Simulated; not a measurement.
## Electronic structure of SiO2 in real space

The calculation's input:

```
crystal:
  lattice:
    - [1.3899874, 0.8025096, 5.65902976]
    - [-1.3899874, 0.8025096, 5.65902976]
    - [0.0, -1.6050192, 5.65902976]
  atoms:
    - { symbol: Si, position: [0.99977504, 0.99977504, 0.99977504] }
    - { symbol: O, position: [0.41293022, 0.41293022, 0.41293022] }
    - { symbol: O, position: [0.25329574, 0.25329574, 0.25329574] }
kpoints:
  mp_grid: { grid: [8, 8, 8] }
hamiltonian:
  xc: pbesol
scf:
  occupations: { method: fermi_dirac, width: 0.03 }
relax:
  f_tol: 0.01
  cell: {}
  max_steps: 120
output:
  write_density: true
  write_potential: true
  elf: true
  volumetric_format: npy
```

Command:

```sh
dft run input.yaml --threads 2 --pin off --max-ram 2211MiB --backend cpu --events-out ev --progress --plain --runs-dir out
```

Below, planes, directions and counts refer to the conventional cell (a = 2.60 Å, b = 2.60 Å, c = 17.40 Å, α = 90.00°, β = 90.00°, γ = 120.00°).

The fields are those of the run's last geometry, not of the input's.

Space group R3m; a cell that goes back to a database of computed crystals (as listed there, or changed since), not necessarily the ambient phase; started from the MoS2-160 prototype, which need not be the ambient phase.

These are results of DFT, PBEsol, plane waves, PAW, not measurements.

The density is the valence pseudo-density of a PAW calculation; it isn't the true density close to the nuclei.

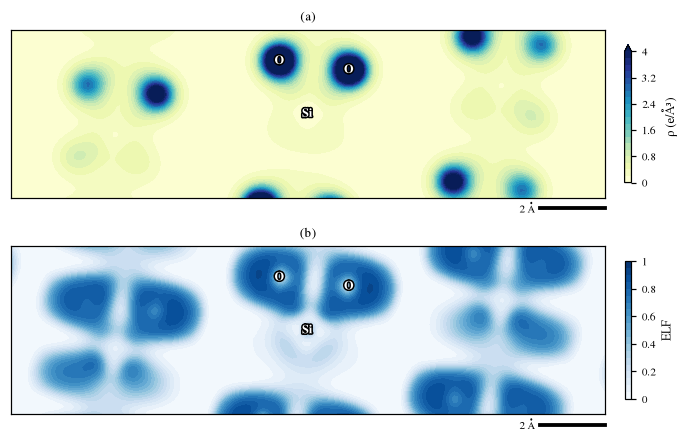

Figure 1. (a) valence pseudo-density; (b) ELF on the (111) plane of the conventional cell.

Question: Read the bonding off the picture.

Answer:
- Atoms in the plane: Si and O.
- Atoms just off the plane (Si, 0.4 Å away and O, 0.4 Å away) can leave unmarked features too.
- Si–O (1.85 Å): ρ is about 0.83 e/Å³ halfway; the ELF peaks at about 0.85 between the atoms.
- Between the atoms the lowest density in this plane is 0.003 e/Å³.
- The ELF also peaks beside O, away from the bonds: lone-pair regions.

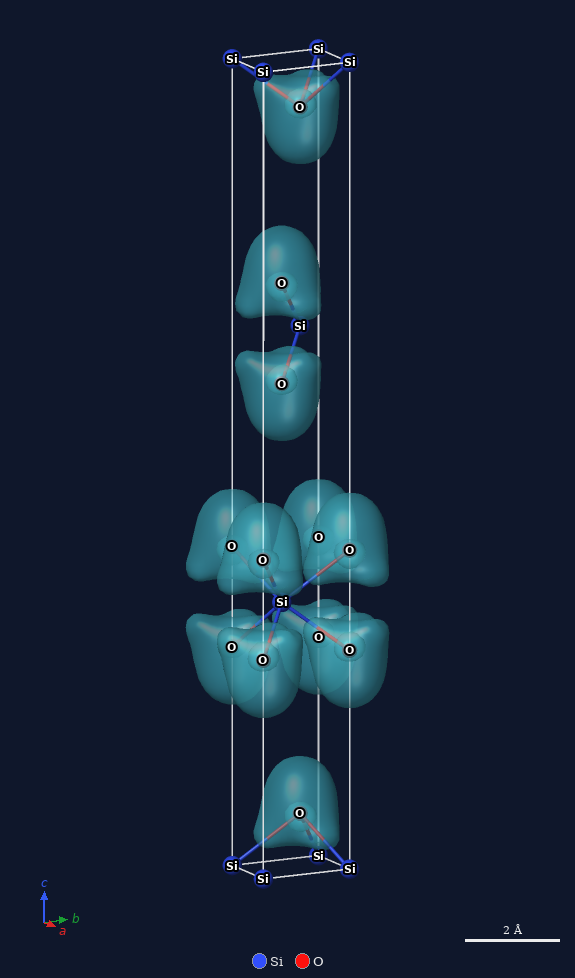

Figure 2. Isosurface of the ELF at 0.65 (cyan), seen at an oblique angle. Only the valence region is drawn (cores and ρ < 0.01 e/Å³ removed). Sticks mark near contacts.

Question: Where are the electrons localised?

Answer: At this value the surface marks out six regions on O in which the atom's valence shell and bonds are merged, counted in one cell of 9 atoms. Any copies at cell faces, edges or corners count once.

Question: Does the calculation make it a metal, or give it a gap?

Answer: It is gapped, with a Kohn–Sham gap of 3.3 eV at the computed k-points, an upper bound to the gap of this method.

Timing: the PBEsol relaxation behind this (3 atoms in its input) needed 21 s of wall time on 2 threads of Arm Neoverse V2, with a peak memory of 0.32 GiB. The host was shared with other jobs. The program was a development build.
